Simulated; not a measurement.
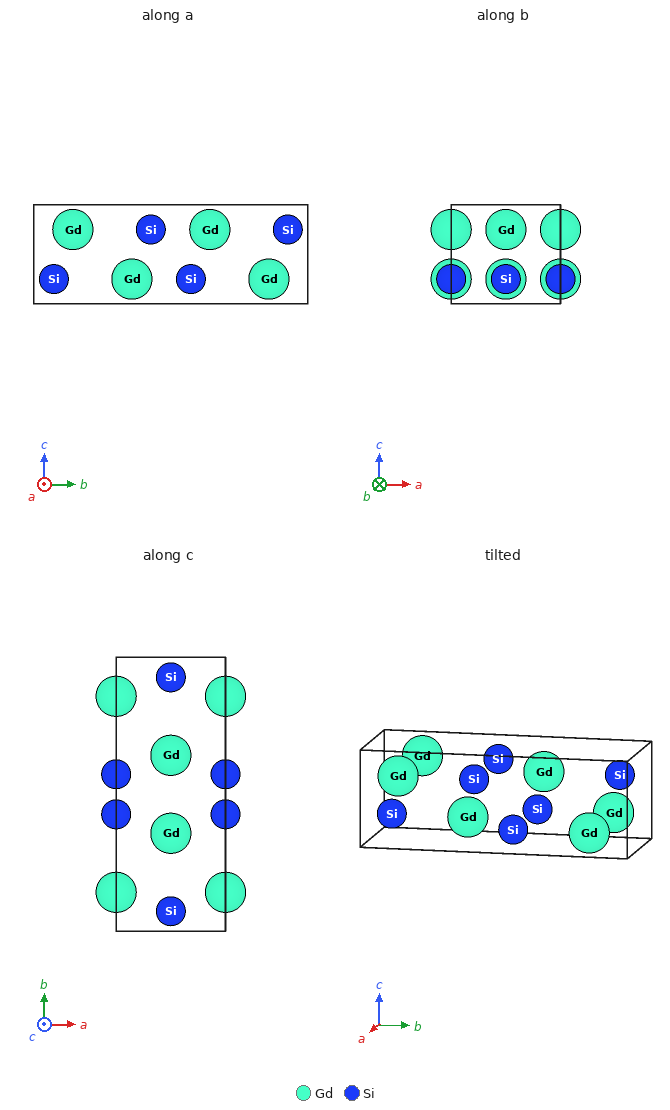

This spheres-only model is shown along the a axis, along the b axis, along the c axis and slightly off an axis. The wireframe shows the conventional unit cell.

Lattice parameters: a = 4.2331 Å, b = 10.6048 Å, c = 3.8367 Å, α = 90.000°, β = 90.000°, γ = 90.000°.

> Record the structure as a CIF with its space group and independent sites, with free fractional coordinates to two decimals.

```cif
data_structure
_symmetry_space_group_name_H-M 'C m c m'
_symmetry_Int_Tables_number 63
_cell_length_a 4.2331
_cell_length_b 10.6048
_cell_length_c 3.8367
_cell_angle_alpha 90.000
_cell_angle_beta 90.000
_cell_angle_gamma 90.000
_cell_volume 172.24
loop_
_atom_site_label
_atom_site_type_symbol
_atom_site_symmetry_multiplicity
_atom_site_Wyckoff_symbol
_atom_site_fract_x
_atom_site_fract_y
_atom_site_fract_z
_atom_site_occupancy
Gd1 Gd 4 c 0.00 0.14 0.75 1
Si1 Si 4 c 0.00 0.43 0.75 1
```

The structure was taken from a structure type filled with these elements by a generator (whether the compound takes this form wasn't checked). Earlier steps of the study, as a rule a relaxation of our own, may have changed the cell and positions, so they can lie some per cent off the listed ones. It was set up as input for a calculation with the program.

Time and hardware: the PBEsol phonon run behind this was stopped at its time limit after 35 min of wall time on 4 threads of Arm Neoverse V2, with a peak memory of 7.5 GiB. Command: `dft run input.yaml --threads 4 --pin off --max-ram 8192MiB --backend cpu --events-out ev --progress --plain --runs-dir out`. The host was shared, so the time is rough. The program was a development build.
